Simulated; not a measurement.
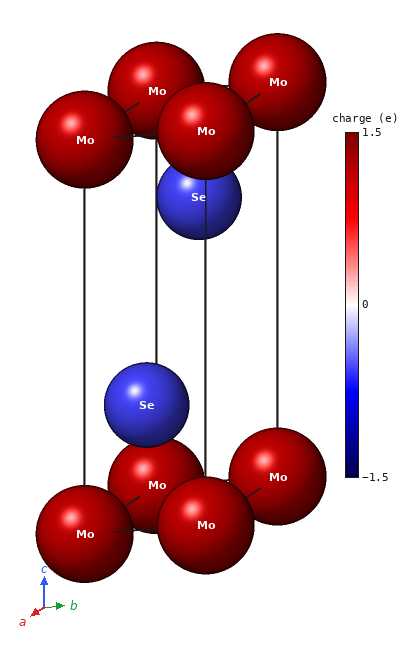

Spheres-only drawing of the structure, looking slightly off an axis. The simulation cell is drawn as a box. The atoms of this MoSe2 cell are coloured by their Bader charge.

The calculation: DFT, PAW plane waves, r2SCAN, spin-orbit, with 500 eV cutoff, k-points on a 7×7×7 grid, Fermi-Dirac smearing of 0.1 eV, spinor wavefunctions.

**Summarise the charge transfer.**

Most positive: Mo; most negative: Se. Charges: about Mo +1.1 e; Se -0.5 e.

The model is a generated cell, made by putting these elements into a known structure type (the compound may or may not exist in this form); its atoms and cell weren't optimised. It was the input of a calculation with the program.

Cost: the run behind this (3 atoms in its input) took 11 min on 2 threads (processor not recorded). The program was a development build.
